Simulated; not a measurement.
Structure of NbIr:

Space group P4/mmm (No. 123). a = 2.861 Å, b = 2.861 Å, c = 3.928 Å, α = 90.00°, β = 90.00°, γ = 90.00°
| atom | site | symmetry | x | y | z |
| --- | --- | --- | --- | --- | --- |
| Nb | 1a | 4/mmm | 0.0000 | 0.0000 | 0.0000 |
| Ir | 1d | 4/mmm | 0.5000 | 0.5000 | 0.5000 |

Structure used: the end point of a relaxation with the program, DFT, PAW plane waves, pbe, spin-orbit; the starting structure was generated, so it need not be a known form of this composition.

### Which powder rings are expected with λ = 0.4133 Å and a flat detector at 250 mm? List the innermost 4, leaving out those under 3 % of the strongest.

| ring | radius | 2θ (°) | d (Å) | hkl |
| --- | --- | --- | --- | --- |
| 1 | 26.4 mm | 6.03 | 3.93 | 001 |
| 2 | 36.4 mm | 8.28 | 2.86 | 100 |
| 3 | 45.2 mm | 10.25 | 2.31 | 101 |
| 4 | 51.9 mm | 11.73 | 2.02 | 110 |

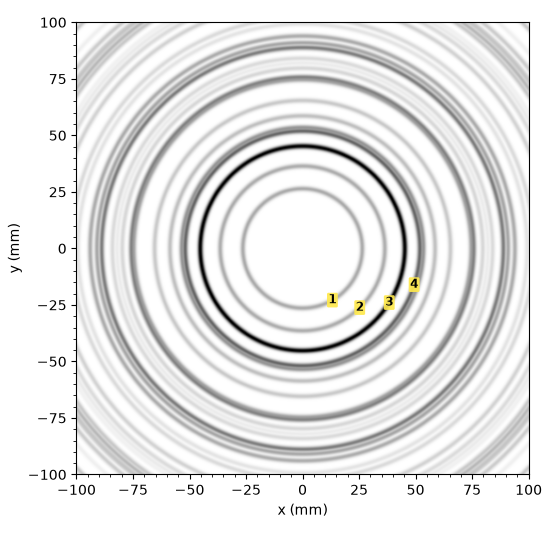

Simulated X-ray powder rings on a flat area detector normal to the beam: λ = 0.4133 Å, sample-to-detector distance 250 mm, axes in mm from the beam centre, for a fine-grained powder without texture. Kinematic intensities with B = 1.0 Å² for all atoms, without absorption; brightness goes as intensity to the power 0.5, clipped at the top. Reflections closer than the ring width show as one ring. The numbers mark the rings of the table.

Run time: the run behind this (2 atoms in its input) took 2.3 min of wall time on 2 threads (processor not recorded). Launch command: `dft run input.yaml --threads 2 --pin off --max-ram 3584MiB --backend cpu --events-out ev --progress --plain --runs-dir out`. The program was a development build.
